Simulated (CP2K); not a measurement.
## A series of single points on TiAs

System: TiAs (F-43m, 2 atoms in the cell).
Method: Kohn-Sham DFT of a periodic cell, PBEsol, GTH-PBE with UZH-TZVP basis, no spin polarisation (CP2K 2026.2).

The 6 runs differ only in the geometry, by an even scaling of the cell at fixed fractional positions. The structure was built on a prototype by a generator; it need not be a known phase.

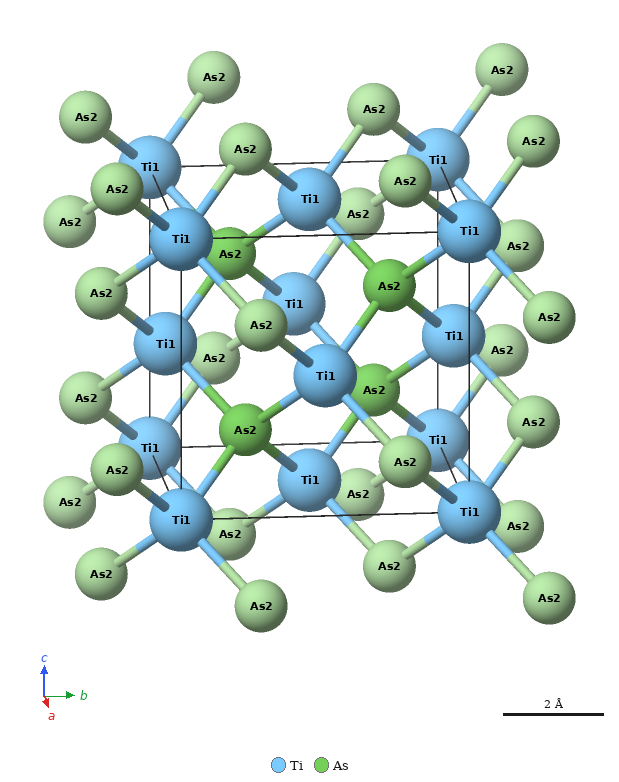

Figure 1. The structure of run 4 (ball-and-stick view of the cell 4 times as large as that of the calculation, set on its symmetry axes, seen at an oblique angle; neighbours outside the cell are drawn fainter; atoms are numbered from 1 in the order of the input). An atom can appear more than once, as a periodic image.

**Input of run 4**
```
&GLOBAL
  PROJECT tias_eos
  RUN_TYPE ENERGY_FORCE
  PRINT_LEVEL LOW
&END GLOBAL
&FORCE_EVAL
  METHOD QS
  STRESS_TENSOR ANALYTICAL
  &DFT
    BASIS_SET_FILE_NAME BASIS_MOLOPT_UZH
    POTENTIAL_FILE_NAME POTENTIAL_UZH
    WFN_RESTART_FILE_NAME previous-RESTART.kp
    &MGRID
      CUTOFF 450
      REL_CUTOFF 60
      NGRIDS 5
    &END MGRID
    &QS
      METHOD GPW
      EPS_DEFAULT 1.0E-9
    &END QS
    &KPOINTS
      SCHEME MONKHORST-PACK 8 8 8
      GAMMA_CENTERED T
      SYMMETRY T
      SYMMETRY_BACKEND SPGLIB
    &END KPOINTS
    &SCF
      SCF_GUESS RESTART
      EPS_SCF 1.0E-6
      MAX_SCF 100
      ADDED_MOS 13
      CHOLESKY OFF
      EPS_EIGVAL 1.0E-7
      &DIAGONALIZATION ON
        ALGORITHM STANDARD
      &END DIAGONALIZATION
      &MIXING ON
        METHOD BROYDEN_MIXING
        ALPHA 0.4
        BETA 1.5
        NBUFFER 8
      &END MIXING
      &SMEAR ON
        METHOD FERMI_DIRAC
        ELECTRONIC_TEMPERATURE [K] 580.226
      &END SMEAR
    &END SCF
    &XC
      &XC_FUNCTIONAL
        &GGA_X_PBE_SOL
        &END GGA_X_PBE_SOL
        &GGA_C_PBE_SOL
        &END GGA_C_PBE_SOL
      &END XC_FUNCTIONAL
    &END XC
    &PRINT
      &KPOINTS ON
      &END KPOINTS
      &MULLIKEN ON
      &END MULLIKEN
      &MO ON
        ENERGIES T
        OCCUPATION_NUMBERS T
        &EACH
          QS_SCF 0
        &END EACH
        ADD_LAST NUMERIC
      &END MO
    &END PRINT
  &END DFT
  &SUBSYS
    &CELL
      ABC 4.1021439454 4.1021439454 4.1021439454
      ALPHA_BETA_GAMMA 59.9999999997 60.0000000001 60.0000000000
      PERIODIC XYZ
    &END CELL
    &COORD
      SCALED
      Ti  0.0000000000 0.0000000000 0.0000000000
      As  0.7500000000 0.7500000000 0.7500000000
    &END COORD
    &KIND Ti
      BASIS_SET TZVP-MOLOPT-PBE-GTH-q12
      POTENTIAL GTH-PBE-q12
    &END KIND
    &KIND As
      BASIS_SET TZVP-MOLOPT-PBE-GTH-q5
      POTENTIAL GTH-PBE-q5
    &END KIND
    &PRINT
      &ATOMIC_COORDINATES ON
      &END ATOMIC_COORDINATES
      &CELL ON
      &END CELL
    &END PRINT
  &END SUBSYS
  &PRINT
    &FORCES ON
    &END FORCES
    &STRESS_TENSOR ON
    &END STRESS_TENSOR
  &END PRINT
&END FORCE_EVAL
```

Command:
```bash
OMP_NUM_THREADS=1 cp2k.psmp -i tias_eos.inp -o tias_eos.out
```

Run 5 has the same physical settings and fractional positions; its lattice vectors (Å) are:
```
   4.128782    0.000000    0.000000
   2.064391    3.575630    0.000000
   2.064391    1.191877    3.371136
```

**Results, with one run withheld**

| run | volume per atom (Å³) | free energy per atom, from the lowest run given (meV) | pressure (GPa) |
| --- | --- | --- | --- |
| 1 | 22.491 | 10.95 | 3.68 |
| 2 | 22.970 | 2.81 | 1.80 |
| 3 | 23.448 | 0.00 | 0.11 |
| 4 | 24.405 | 8.35 | −2.80 |
| 5 | 24.884 | ? | ? |
| 6 | 25.363 | 32.43 | −5.17 |

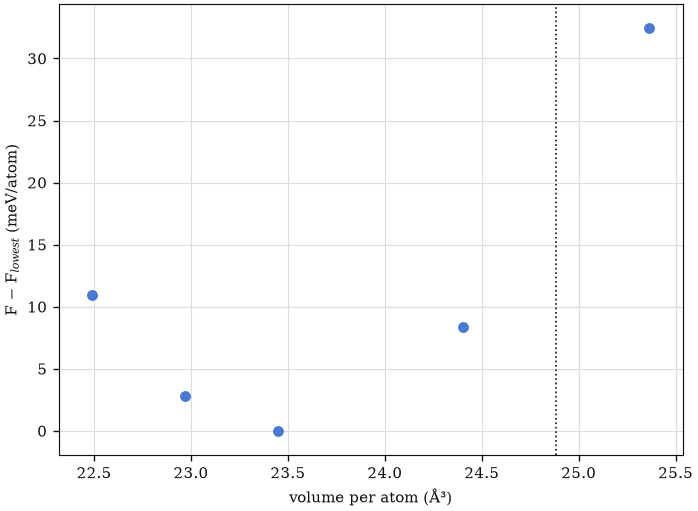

Figure 2. Free energy per atom of the runs given; the dotted line marks run 5.

What should run 5 give?

A cubic polynomial in V^(−2/3) (the Birch–Murnaghan form), fitted to the 5 runs given, misses them by under 0.01 meV per atom. With x = V^(−2/3) − 0.12120 Å⁻², it reads F = 0.48999 − 1313.2 x + 8.6864e+05 x² + 2.1027e+05 x³ (meV per atom). At run 5 it gives 18.62 meV per atom, and the run itself gives 18.62. The slope of the fit gives a pressure −dF/dV of −4.05 GPa there, and the run prints −4.05 GPa. The fit has its minimum at 23.480 Å³ per atom, where V d²F/dV² gives 78.4 GPa: the bulk modulus at this level, since symmetry fixes the shape and the positions.

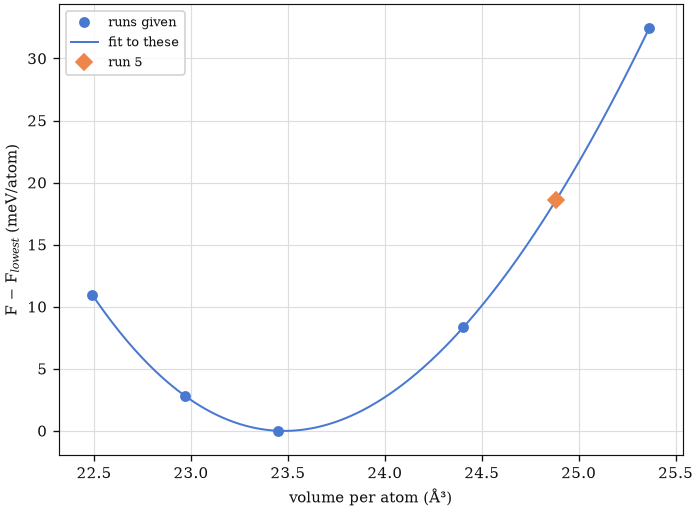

Figure 3. The fit and the withheld run.

**Some lines of the output (run 5)**
```
[...]
 CELL| Volume [angstrom^3]:                                            49.768077
 CELL_REF| Volume [angstrom^3]:                                        49.768077
                        Smear method:                                FERMI_DIRAC
  Step     Update method      Time    Convergence         Total energy    Change
  Fermi energy:                                                 0.19750191170034
  Total energy:                                               -64.27878362303504
  Total energy (extrapolated to T->0):                        -64.27841529853374
 MO| E(Fermi):            0.197502 a.u.          5.374300 eV
```

Run times: 6 timed runs behind this (PBEsol single point; inputs of 2 atoms) took 20 to 23 s of wall time each (median 22 s), on one thread of Arm Neoverse V2. The hosts were shared, so the times are rough.
